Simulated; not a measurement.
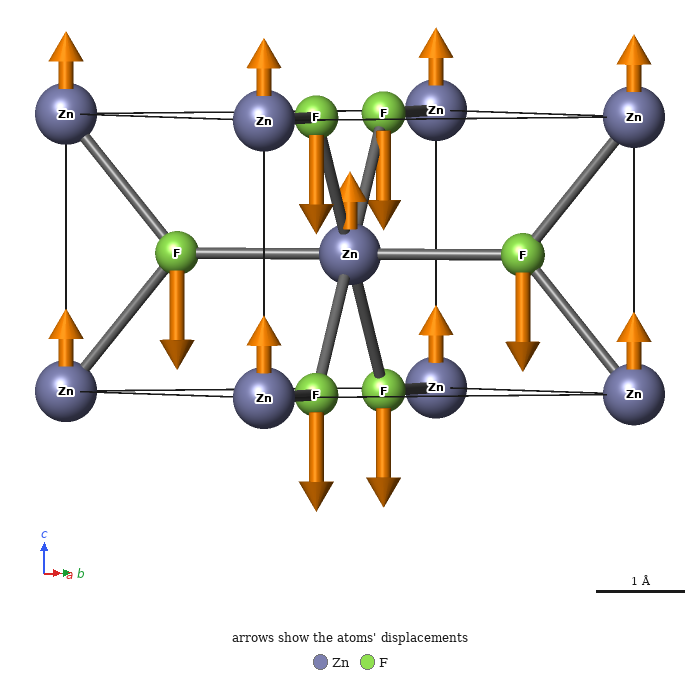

One vibrational mode of solid ZnF₂ (a generated structure) at the zone centre. The orange arrows give the relative displacements of the atoms. The picture is a ball-and-stick view of the cell of the calculation, seen from a free direction.

Level of theory: DFT PBE, scalar-relativistic, plane waves, PAW. Set-up: plane-wave cutoff 420 eV; k-point mesh 6 × 6 × 8; occupations fixed; no spin polarisation.

Frequencies are those without the non-analytic (LO–TO) term.

**What mode is this, and where does it lie in the spectrum?**

This is the A₂u mode at 272 cm⁻¹, optical level 7 of 11, counted from below, infrared-active by symmetry. The F sublattice moves against the Zn sublattice, along c; it stretches the shortest F–Zn bonds (2.07 Å); the kinetic energy is shared as F 63 %, Zn 37 %. Its infrared intensity is 12 (D/Å)²/amu.

Run time: the PBE phonon run behind this took 25 min on one thread of Intel Xeon at 2.5 GHz (Skylake/Cascade Lake), with a peak memory of 1.6 GiB. The host was shared with other jobs. The program was a development build.
